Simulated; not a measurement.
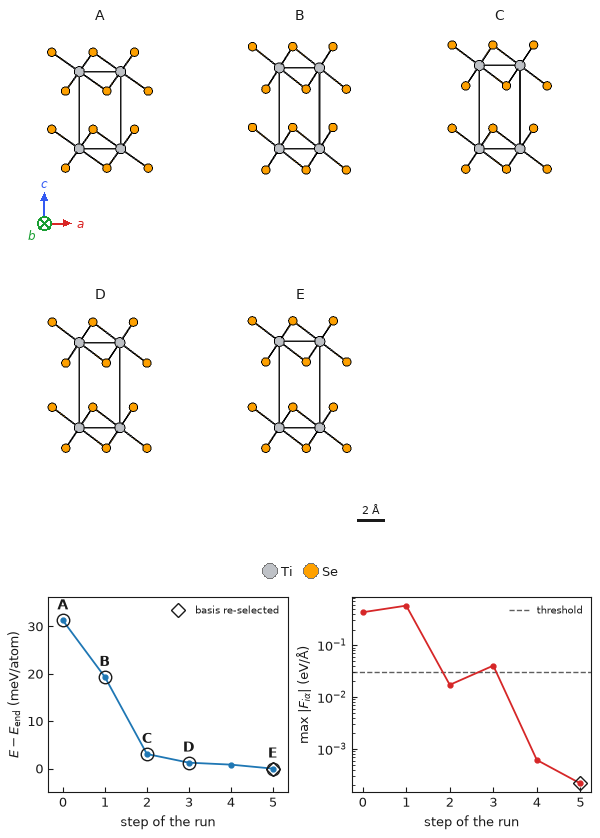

Frames of a relaxation of a crystal of TiSe2 (built on the CdI2 type) (coarse preliminary run), marked on the history of the run. Style: ball-and-stick. Shown: the cell of the calculation, along the b axis.

Method: DFT PBE, scalar-relativistic, plane waves, PAW. Set-up: plane-wave cutoff 420 eV; k-point mesh 6 × 6 × 4; occupations gaussian; smearing width 0.05 eV; no spin polarisation; cell and atoms relaxed; force threshold 0.03 eV/Å; at most 60 steps.

> Describe the path.

After 4 accepted moves (5 points after the start) the energy has fallen by 31.3 meV per atom. The largest force component goes from 0.43 to 0.00022 eV/Å. Pressure: 1.69 GPa at the start and 0.13 GPa at the end. At 1 point the geometry stayed and the basis and grid were re-selected for the new cell (energy shift of 0.8 meV per atom at most each time). The largest moves relative to the cell, 0.092 Å, are those of Se atoms. Ti stays in place. The volume changes by +7.4 %, with a = b 3.609 → 3.534 Å (−2.1 %), c 5.822 → 6.522 Å (+12.0 %). Among the contacts that change: Se–Ti 2.548 → 2.563 Å. Among the angles between lasting bonds that change: Ti–Se–Ti 90.2° → 87.1°, Se–Ti–Se 89.8° → 92.9°, Se–Ti–Se 90.2° → 87.1°. The space group stays P-3m1 (No. 164). The run took 7.4 s on 4 threads of AMD EPYC 7R43 64-Core Processor (Zen 3), on a shared host, peak memory 0.47 GiB. Energy changes below include the shifts from bases selected anew. From step 0 to 1: Se atoms move most (0.07 Å), volume −0.9 %, energy −11.9 meV per atom. From step 1 to 2: Se atoms move most (0.11 Å), volume +5.5 %, energy −16.2 meV per atom. From step 2 to 3: Se atoms move most (0.03 Å), volume +1.4 %, energy −1.8 meV per atom. From step 3 to 5: Se atoms move most (0.02 Å), volume +1.2 %, energy −1.3 meV per atom.

Limits of the set-up: without a dispersion correction the spacing of layers or molecules that only dispersion holds together is unreliable.
